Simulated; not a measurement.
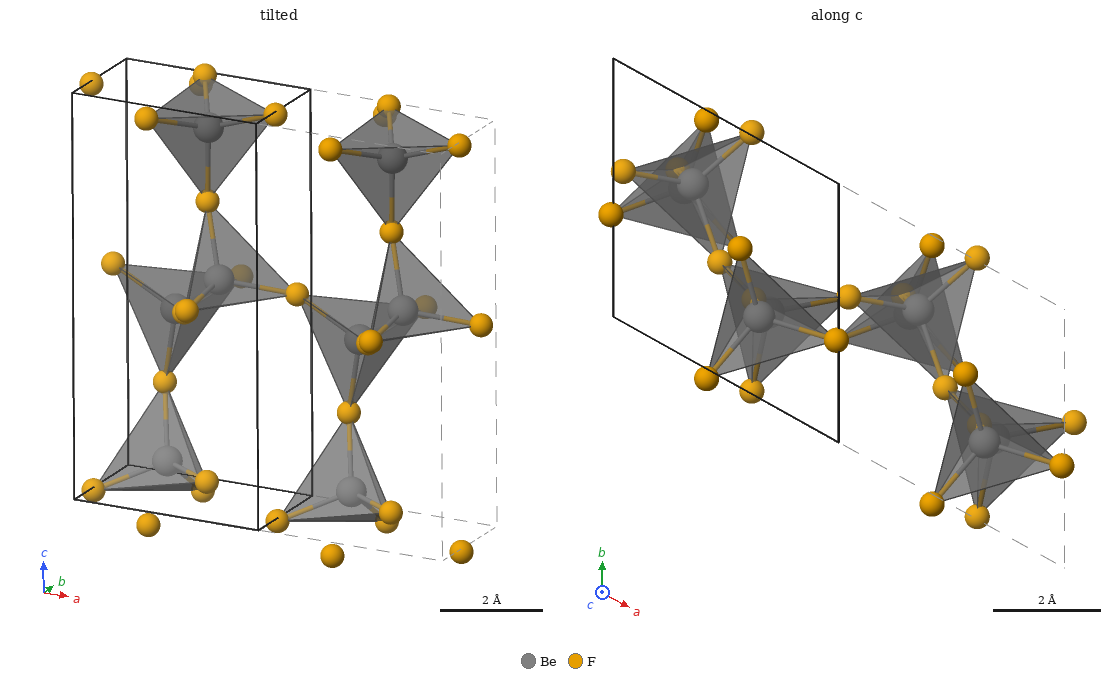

This polyhedral model is shown slightly off an axis and along the c axis. 2×1×1 cells are drawn; the solid outline is the simulation cell. Some atoms of the next cells are drawn as well.

Input used:
```yaml
crystal:
  lattice:
    - [4.857027713, -0.0023532129, -0.0041458538]
    - [-2.363186681, 4.2554776323, 0.0041412236]
    - [-0.1477908518, -0.2989453215, 8.0960347688]
  atoms:
    - { symbol: Be, position: [0.3135681818, 0.6501911946, 0.0627081083] }
    - { symbol: Be, position: [0.6884595481, 0.3515063663, 0.5627517943] }
    - { symbol: Be, position: [0.3521411483, 0.6841839861, 0.4375348171] }
    - { symbol: Be, position: [0.6463073945, 0.3137651486, 0.9370105751] }
    - { symbol: F, position: [0.2851937121, 0.7073224964, 0.2505603159] }
    - { symbol: F, position: [0.9885772423, 0.3896309986, 0.9882049898] }
    - { symbol: F, position: [0.4131023943, 0.9620222835, 0.9709679441] }
    - { symbol: F, position: [0.5615018233, 0.5366824075, 0.0398426027] }
    - { symbol: F, position: [0.4712910895, 0.4405585938, 0.45800497] }
    - { symbol: F, position: [0.6134897307, 0.0110000406, 0.5092352722] }
    - { symbol: F, position: [0.0434899956, 0.5836024028, 0.5337248052] }
    - { symbol: F, position: [0.6228777392, 0.3695340814, 0.7494538052] }
basis:
  ecutwfc: 420
kpoints:
  mp_grid: { grid: [6, 6, 4] }
  band_path:
    path:
      - [[0.0, 0.0, 0.0], [-0.5, 0.0, 0.0]]
      - [[0.0, 0.0, -0.5], [0.0, 0.0, 0.0], [0.0, -0.5, 0.0]]
      - [[0.5, -0.5, 0.5], [0.0, 0.0, 0.0], [0.0, -0.5, 0.5]]
      - [[0.5, -0.5, 0.0], [0.0, 0.0, 0.0], [-0.5, 0.0, 0.5]]
    npoints: 10
hamiltonian:
  xc: pbe
scf:
  occupations: { method: gaussian, width: 0.02 }
  n_extra_bands: 30
output:
  forces: true
  stress: true
  eigenvalues: true
  populations: true
  dos: { projected: true, de: 0.02, nscf_kmesh: { grid: [9, 9, 6] } }
  bader: false
  write_density: true
  write_potential: true
  elf: true
  volumetric_format: npy
```
Run as:
```sh
dft run input.yaml --threads 4 --pin off --max-ram 8192MiB --backend cpu --events-out ev --progress --plain --runs-dir out
```

Calculation details: DFT PBE, scalar-relativistic, plane waves, PAW; a basis cut at 420 eV, 6×6×4 k-points, Gaussian smearing of 0.02 eV, no spin polarisation.

Is it conducting or gapped at this level?

Answer. An insulator at this level, with a gap of 8.02 eV, indirect; the smallest direct gap is 8.05 eV.

Under what pressure is the structure?

Answer. The computed pressure is 0.0 GPa, close to zero.

The structure comes from a structure type filled with these elements by a generator (whether the compound takes this form wasn't checked). Earlier steps of the study may have refined or changed the cell and positions. It was the input of a calculation with the program.

Timing: a run of the PBE single point behind this (12 atoms in its input) took 77 s of wall time on 4 threads of Intel Xeon Platinum 8259CL (Skylake/Cascade Lake), with a peak memory of 1.7 GiB. The host was shared, so the time is rough. The program was a development build.
